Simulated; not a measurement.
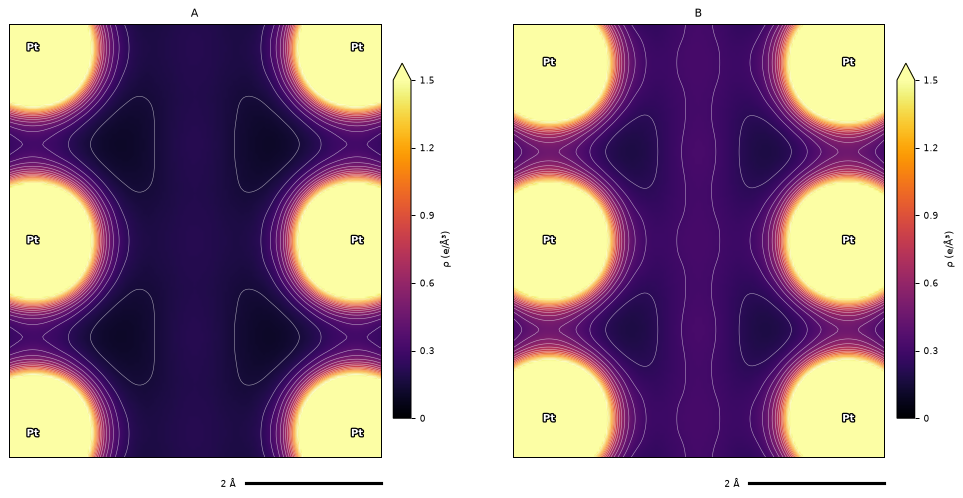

Pt. The valence charge density (pseudo) of two cells that differ in size, on the (100) plane of each (indices in the axes of the calculation cell), at one length scale and on one colour scale; one has 15.0 and the other 19.1 Å³ an atom.

Theory: DFT, BLYP, plane waves (420 eV) with PAW, scalar-relativistic.

In a PAW calculation such maps are meaningful between the atoms, not at the nuclei.

The larger cell:

```xyz
3
Lattice="4.8096 0.0000 0.0000 -2.4048 4.1653 0.0000 0.0000 0.0000 2.8603" Properties=species:S:1:pos:R:3 pbc="T T T"
Pt    0.0000    0.0000    0.0000
Pt    0.0000    2.7768    1.4301
Pt    2.4048    1.3884    1.4301
```

The smaller cell: a = 4.438 Å, b = 4.438 Å, c = 2.639 Å, α = 90.00°, β = 90.00°, γ = 120.00°.

Question: Which is the denser cell? Describe the effect of the change.

Answer: Panel B is the smaller cell, by 21 % in volume. From the larger cell to the smaller, one Pt–Pt contact goes from 2.86 to 2.64 Å, and the density at its midpoint from 0.31 to 0.46 e/Å³; the pressure goes from −15 to 34 GPa.

Of two timed runs behind this (BLYP equation of state; inputs of 3 atoms), the shorter took 6.4 s of wall time and the longer 6.5 s, on 2 threads of Intel Xeon Platinum 8375C (Ice Lake). The hosts were shared with other jobs. The program was a development build.
